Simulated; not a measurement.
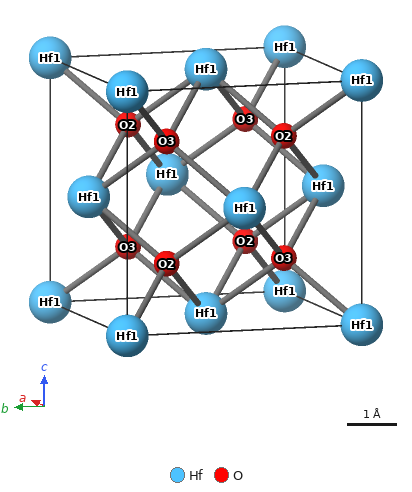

Figure 1. The structure (ball-and-stick view of the cell 4 times as large as that of the calculation, set on its symmetry axes, seen at an oblique angle; atoms are numbered from 1 in the order of the input).

## HfO2: a changed input and its effect

System: HfO2 (Fm-3m, 3 atoms in the cell).
Method of run A: DFT PBE, scalar-relativistic, plane waves, PAW, no spin polarisation.

The structure was made by a generator, so it may or may not be a known phase. Text and figures count atoms from 1; the logs count them from 0 in places.

**The input, run A**
```yaml
crystal:
  lattice:
    - [0.0, 2.548755294, 2.548755294]
    - [2.548755294, 0.0, 2.548755294]
    - [2.548755294, 2.548755294, 0.0]
  atoms:
    - { symbol: Hf, position: [0.0, 0.0, 0.0] }
    - { symbol: O, position: [0.75, 0.75, 0.75] }
    - { symbol: O, position: [0.25, 0.25, 0.25] }
basis:
  ecutwfc: 420
kpoints:
  mp_grid: { grid: [8, 8, 8] }
  band_path:
    path:
      - [[0.0, 0.0, 0.0], [0.5, 0.0, 0.5], [0.625, 0.25, 0.625]]
      - [[0.375, 0.375, 0.75], [0.0, 0.0, 0.0], [0.5, 0.5, 0.5], [0.5, 0.25, 0.75], [0.5, 0.0, 0.5]]
    npoints: 14
hamiltonian:
  xc: pbe
scf:
  occupations: { method: gaussian, width: 0.02 }
  n_extra_bands: 7
output:
  forces: true
  stress: true
  eigenvalues: true
  populations: true
  dos: { projected: true, de: 0.02, nscf_kmesh: { grid: [12, 12, 12] } }
  bader: true
  write_density: true
  write_potential: true
  elf: true
  volumetric_format: npy
```

Command:
```bash
dft run input.yaml --threads 1 --pin off --max-ram 2048MiB --backend cpu --events-out ev --progress --plain --runs-dir out
```

Hardware: 1 thread of Arm Neoverse V1, 24 GiB of memory available, shared host.

**Output, shortened to warnings, some set-up lines, iterations and results (run A)**
```
Basis set: ecut = 420 eV, 645 PW (Γ), exchange–correlation on 50×50×50 points (8 copies of the dense FFT grid, shifted against one another)
Symmetry: 48 space group operations
k-points: 29 of 512
Initial density: superposition of atomic densities (neutral atoms: chi_scale 0, normalization atom), corrected by the library's trained network
[...]
SCF iter   1: F=—  HF=-16861.409045 eV  |F-HF|=—  |Δ(HF+E_count)|=         —  Δρ=2.41e-3  dr2=1.37e-3  ethr=1.77e-3  ⟨swp⟩=5.2  Hψ=2806  notcnv=0
SCF iter   2: F=—  HF=-16861.409940 eV  |F-HF|=—  |Δ(HF+E_count)|=   8.95e-4  Δρ=1.79e-3  dr2=7.49e-4  ethr=3.61e-6  ⟨swp⟩=2.0  Hψ=1612  notcnv=0  defer=39
SCF iter   3: F=—  HF=-16861.409857 eV  |F-HF|=—  |Δ(HF+E_count)|=   8.33e-5  Δρ=6.82e-4  dr2=5.86e-5  ethr=1.97e-6  ⟨swp⟩=2.1  Hψ=1071  notcnv=0  defer=39
SCF iter   4: F=—  HF=-16861.410134 eV  |F-HF|=—  |Δ(HF+E_count)|=   2.77e-4  Δρ=1.01e-4  dr2=2.72e-6  ethr=1.54e-7  ⟨swp⟩=2.0  Hψ=1306  notcnv=0  defer=39
SCF iter   5: F=—  HF=-16861.410134 eV  |F-HF|=—  |Δ(HF+E_count)|=   2.61e-7  Δρ=5.04e-5  dr2=5.57e-7  ethr=7.16e-9  ⟨swp⟩=2.0  Hψ=1041  notcnv=0  defer=39
SCF iter   6: F=-16861.410134 eV  HF=-16861.410134 eV  |F-HF|=2.09e-8  |Δ(HF+E_count)|=   7.57e-8  Δρ=2.28e-5  dr2=8.93e-8  ethr=2.63e-10  ⟨swp⟩=10.0  Hψ=5230  notcnv=0
SCF 1 converged in 6 iterations: F = -16861.410134 eV  dr2 = 8.93e-8
NSCF: frozen V_eff on 86 k-points
NSCF: frozen V_eff on 72 k-points
SCF converged after 6 iterations
Free energy (F): -16861.410134 eV
Harris-Foulkes:  -16861.410134 eV  (|F-HF|=2.09e-8)
Internal energy: -16861.410134 eV  (E = F + TS)
E sigma→0 (E₀):  -16861.410134 eV
Fermi energy:    17.603308 eV
--- Per-component energies (eV) ---
  E_band       = 40.264724
  E_kinetic    = 770.771982
  E_local      = -5782.311263  (includes V_loc(G=0)·N_el)
  E_nonlocal   = -1147.453976
  E_hartree    = 2649.028804
  E_xc         = -447.582322
  E_vxc        = -454.597725  (∫ρ·V_xc dr)
  E_paw        = -7242.403302  (= ΣΔE_a)
  E_vpaw       = 1355.775203  (= ΣTr[D̂ρ^β])
  E_aug_tail   = 0.005008  (compensation charges beyond the density's cutoff)
  E_ewald      = -5661.465066
  E_smearing   = -0.000000  (= −TS)
  E_closure    = 0.000000  (closes the sum)
  Σ components = -16861.410134   (vs F -16861.410134, Δ=0.00e0)
--- Forces (eV/Å), atoms counted from 1 ---
  atom   1  Hf    -0.00000000     0.00000000     0.00000000
  atom   2  O     -0.00000000    -0.00000000     0.00000000
  atom   3  O      0.00000000     0.00000000    -0.00000000
  max |Σ_I F_I| component: 2.31e-18 eV/Å
--- Stress (GPa, compression-positive) ---
        0.009265      -0.000000       0.000000
        0.000000       0.009265      -0.000000
       -0.000000       0.000000       0.009265
  P = ⅓ Tr σ = 0.0093 GPa (0.093 kbar)
--- Löwdin populations: 3 sites ---
  site symbol       q [e]
     0     Hf     24.5222
     1      O      6.6908
     2      O      6.6908
  spilling = 0.002532 (of n_electrons = 38.000000)
--- Bader charges: 3 sites ---
  site symbol  charge [e]  shift [e]
     0     Hf      2.6854     0.0040
     1      O     -1.3427     0.0020
     2      O     -1.3427     0.0020
  estimated error of the sums over rays = 2.2e-4 e
```

For run B the input was changed thus:
```diff
-  mp_grid: { grid: [8, 8, 8] }
+  mp_grid: { grid: [6, 6, 6] }
-    npoints: 14
+    npoints: 4
-  xc: pbe
+  xc: hse06
-  n_extra_bands: 7
-  dos: { projected: true, de: 0.02, nscf_kmesh: { grid: [12, 12, 12] } }
-  bader: true
+  dos: { projected: true, de: 0.02 }
+  bader: false
```

How does run B compare with run A?

The total energies belong to different methods, so their difference says nothing on which is more stable or more accurate. The gap on the mesh goes from 3.75 to 5.34 eV. The pressure goes from 0.01 to −6.30 GPa. The functional changes from PBE to HSE06. The SCF takes 16 iterations against 6. The irreducible k-points go from 29 to 16. On the same kind of shared host run B took about 17 times as long.

**Output, shortened to warnings, some set-up lines, iterations and results (run B)**
```
Warning: output.stress: scf.convergence.dr2_threshold = 1e-7 eV (the SCF's general default) is looser than the 3e-10 eV advised for a printed stress (1e-10 eV for each atom of the cell: 3). What an SCF threshold leaves in a stress goes as its square root, and in the free energy as the threshold itself, and one threshold admits the most on a small cell: of the crystals measured, under no hybrid …
Warning: output.stress: scf.exx.energy_threshold = 1e-6 eV is looser than the 3e-8 eV advised for a stress under a hybrid functional (1e-8 eV for each atom of the cell: 3). Every SCF of the exchange loop can meet its threshold on dr2 while the loop round them stops early: no threshold on dr2 bounds what that leaves in the stress. Set scf.exx.energy_threshold to 3e-8 eV or tighter. The threshold …
Basis set: ecut = 420 eV, 645 PW (Γ), exchange–correlation on 50×50×50 points (8 copies of the dense FFT grid, shifted against one another)
Symmetry: 48 space group operations
k-points: 16 of 216
Initial density: superposition of atomic densities (neutral atoms: chi_scale 0, normalization atom), corrected by the library's trained network
[...]
SCF iter   1: F=—  HF=-16861.413001 eV  |F-HF|=—  |Δ(HF+E_count)|=         —  Δρ=2.10e-3  dr2=7.87e-4  ethr=1.77e-3  ⟨swp⟩=2.0  Hψ=2129  notcnv=0
SCF iter   2: F=-16861.413647 eV  HF=-16861.413532 eV  |F-HF|=1.14e-4  |Δ(HF+E_count)|=   5.32e-4  Δρ=1.17e-3  dr2=2.24e-4  ethr=2.07e-6  ⟨swp⟩=4.0  Hψ=1069  notcnv=0
SCF 1 stopped early in 2 iterations: F = -16861.413647 eV  dr2 = 2.24e-4
SCF iter   1: F=—  HF=-16861.650549 eV  |F-HF|=—  |Δ(HF+E_count)|=         —  Δρ=1.09e-2  dr2=4.31e-2  ethr=5.89e-6  ⟨swp⟩=6.4  Hψ=1652  notcnv=0
SCF iter   2: F=—  HF=-16861.598698 eV  |F-HF|=—  |Δ(HF+E_count)|=   5.19e-2  Δρ=7.44e-3  dr2=1.16e-2  ethr=5.89e-6  ⟨swp⟩=5.1  Hψ=1360  notcnv=0
[... 10 lines ...]
SCF iter   5: F=-16861.613020 eV  HF=-16861.613020 eV  |F-HF|=3.64e-12  |Δ(HF+E_count)|=   9.03e-9  Δρ=5.64e-7  dr2=5.92e-10  ethr=6.17e-11  ⟨swp⟩=4.0  Hψ=923  notcnv=0
SCF 3 converged in 5 iterations: F = -16861.613020 eV  dr2 = 5.92e-10
SCF iter   1: F=—  HF=-16861.613019 eV  |F-HF|=—  |Δ(HF+E_count)|=         —  Δρ=4.86e-6  dr2=2.29e-9  ethr=1.98e-9  ⟨swp⟩=4.6  Hψ=833  notcnv=0
SCF iter   2: F=-16861.613019 eV  HF=-16861.613019 eV  |F-HF|=5.09e-11  |Δ(HF+E_count)|=  2.04e-10  Δρ=1.43e-6  dr2=3.99e-10  ethr=5.46e-12  ⟨swp⟩=4.2  Hψ=1069  notcnv=0
SCF 4 converged in 2 iterations: F = -16861.613019 eV  dr2 = 3.99e-10
  Residual-converged pass: ⟨swp⟩=2.1  Hψ=585  notcnv=0  max |occ|·‖R‖ = 2.4e-6 eV (tolerance 2.4e-6 eV)  dr2=4.01e-10  dr2_onsite=1.34e-10  max |Δocc| = 0.0e0
hybrid outer 3: dexx = +1.869e-9 eV, tail = 1.35e-9 eV, Δε = 1.29e-4 eV (about 2.12e-5 eV left of the loop's levels), ΔF = 1.16e-18 eV/Å (tail 1.22e-18)
NSCF: frozen V_eff on 26 k-points
hybrid SCF converged: 3 outer / 14 inner (+2 warm-up), last move |dexx| = 1.87e-9 eV, tail = 1.35e-9 eV
Stability not checked: this state was not tested for a lower state beside it, because the functional holds exact exchange (a hybrid, or Hartree-Fock), whose exchange loop this test does not read (fock_operator; see scf.lower_state_search)
Free energy (F): -16861.613019 eV
Frozen-core exchange: fock
Harris-Foulkes:  -16861.613019 eV  (|F-HF|=5.09e-11)
Internal energy: -16861.613019 eV  (E = F + TS)
E sigma→0 (E₀):  -16861.613019 eV
Fermi energy:    17.365635 eV
--- Per-component energies (eV) ---
  E_band       = -59.262105
  E_kinetic    = 768.387531
  E_local      = -5770.856211  (includes V_loc(G=0)·N_el)
  E_nonlocal   = -1164.950399
  E_hartree    = 2642.009781
  E_xc         = -354.396581
  E_vxc        = -359.011218  (∫ρ·V_xc dr)
  E_exx        = -154.509090  (= α·E_x^exact, valence–valence)
  E_paw        = -7166.936654  (= ΣΔE_a)
  E_vpaw       = 1492.162038  (= ΣTr[D̂ρ^β])
  E_aug_tail   = 0.004968  (compensation charges beyond the density's cutoff)
  E_ewald      = -5661.465066
  E_core_change = 1.098702  (= ΣΔE_core)
  E_smearing   = -0.000000  (= −TS)
  E_closure    = 0.000000  (closes the sum)
  Σ components = -16861.613019   (vs F -16861.613019, Δ=0.00e0)
--- Forces (eV/Å), atoms counted from 1 ---
  atom   1  Hf    -0.00000000     0.00000000    -0.00000000
  atom   2  O     -0.00000000    -0.00000000    -0.00000000
  atom   3  O      0.00000000    -0.00000000    -0.00000000
  max |Σ_I F_I| component: 1.16e-18 eV/Å
--- Stress (GPa, compression-positive) ---
       -6.302802       0.000000      -0.000000
       -0.000000      -6.302802       0.000000
       -0.000000      -0.000000      -6.302802
  P = ⅓ Tr σ = -6.3028 GPa (-63.028 kbar)
--- Löwdin populations: 3 sites ---
  site symbol       q [e]
     0     Hf     24.3801
     1      O      6.7552
     2      O      6.7552
  spilling = 0.002881 (of n_electrons = 38.000000)
```

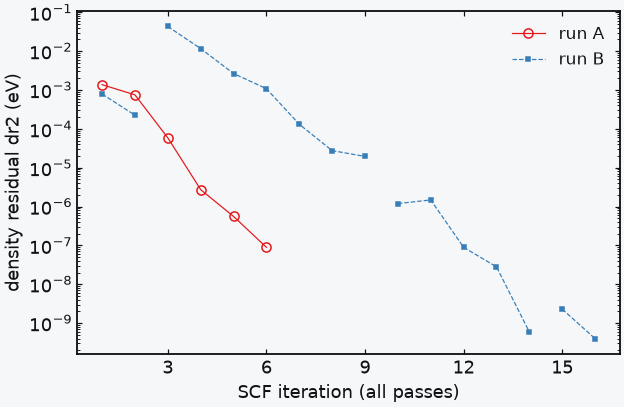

Figure 2. Convergence of the two runs: density residual dr2 against the SCF iteration. A break in a curve parts two SCF passes. Run A takes 6 iterations in all, and run B takes 16.

**The two runs side by side**

```tsv
quantity	run A	run B
outcome	converged	converged
free energy per atom (eV)	−5620.4700	−5620.5377
gap on the mesh (eV)	3.75	5.34
pressure (GPa)	0.01	−6.30
largest force (eV/Å)	0.000	0.000
SCF iterations	6	16
irreducible k-points	29	16
plane waves at Γ	645	645
wall time (shared host)	17 s	4.8 min
```

For both runs: Spin–orbit coupling is left out, which matters for Hf. For run B: Warnings: the exchange loop's threshold is looser than advised for the stress; the SCF threshold is looser than advised for the printed stress. The cell is under a tension of 6.3 GPa at this level, so it is not at its equilibrium volume.
